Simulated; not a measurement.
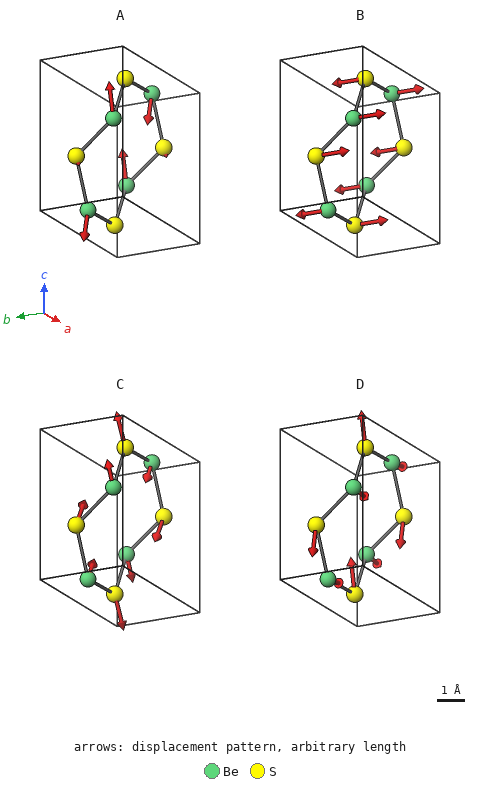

Four optical modes of crystalline BeS (a generated structure) at the zone centre, in no order. The red arrows are the displacements of the atoms (eigenvector over the root of the mass), of arbitrary overall length and sign. The picture is a ball-and-stick view of the cell of the calculation, seen from a free direction.

These are results of an electronic-structure code, DFT PBE, scalar-relativistic, plane waves, PAW, not measurements. Settings: plane-wave cutoff 420 eV; k-point mesh 4 × 6 × 4; occupations fixed; no spin polarisation.

Frequencies are those without the non-analytic (LO–TO) term.

> Rank the modes by frequency, softest first.

C (107 cm⁻¹), B (211 cm⁻¹), D (311 cm⁻¹), A (585 cm⁻¹). C, A_g: Atoms of one kind move against one another, with no net shift of any sublattice; it mainly bends the Be–S bonds; the kinetic energy is shared as S 87 %, Be 13 %. B, B₁g: All motion is along b; atoms of one kind move against one another, with no net shift of any sublattice; the Be–S bond lengths don't change to first order, so for these it is a bending, tilting or sliding motion; the kinetic energy is shared as S 79 %, Be 21 %. D, B₃u: The kinetic energy is shared as S 84 %, Be 16 %. A, B₃u: The kinetic energy is shared as Be 95 %, S 5 %.

Run time: the PBE phonon run behind this took 5.1 min of wall time on one thread of Arm Neoverse V1, with a peak memory of 1.1 GiB. The command was `dft run input.yaml --threads 1 --pin off --max-ram 2560MiB --backend cpu --events-out ev --progress --plain --runs-dir out`. The host was shared, so the time is rough. The program was a development build.
